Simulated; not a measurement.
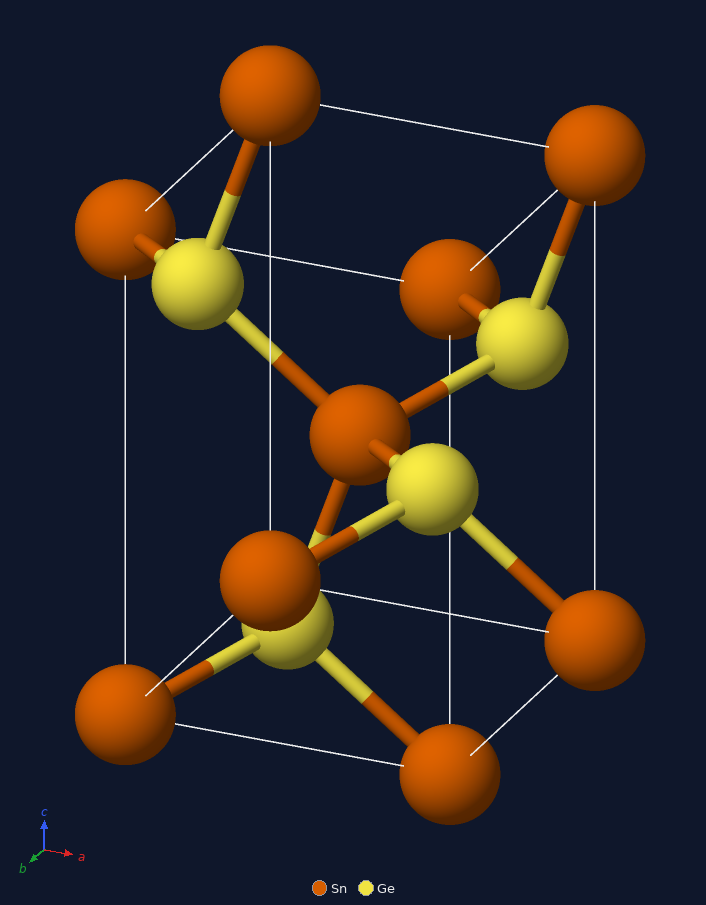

Structure drawing (ball-and-stick), viewed from a general direction. Thin lines show the conventional unit cell, with boundary atoms drawn in all their periodic places.

SnGe, space group I-4m2 (No. 119), a = 4.09 Å, b = 4.09 Å, c = 6.13 Å, α = 90.00°, β = 90.00°, γ = 90.00°.

Results below were computed with DFT, HSE06, plane waves, PAW; the settings were a cutoff energy of 420 eV, k-points about 0.31 Å⁻¹ apart, Fermi-Dirac smearing of 0.02 eV, no spin polarisation.

Is the electronic structure metallic or gapped?

Answer. A semiconductor at this level, with a gap of 0.58 eV, indirect; the smallest direct gap is 0.67 eV.

Under what pressure is the structure?

Answer. The computed pressure is 8.1 GPa (compressed: it would expand). The stress isn't hydrostatic: its largest component is 9.3 GPa in size.

The initial geometry was a structure type filled with these elements by a generator (whether the compound takes this form wasn't checked). The cell was then strained or its atoms displaced on purpose. It was run through an electronic-structure code as a DFT input.

At this level of theory the cell isn't at rest (compressed, at 8 GPa), so its distances can differ from those at equilibrium, the more so the softer the solid.

Timing: the HSE06 single point behind this (2 atoms in its input) took 43 s of wall time on 4 threads (processor not recorded). Command: `dft run input.yaml --threads 4 --pin off --max-ram 3686MiB --backend cpu --events-out ev --progress --plain --runs-dir out`. The program was a development build.
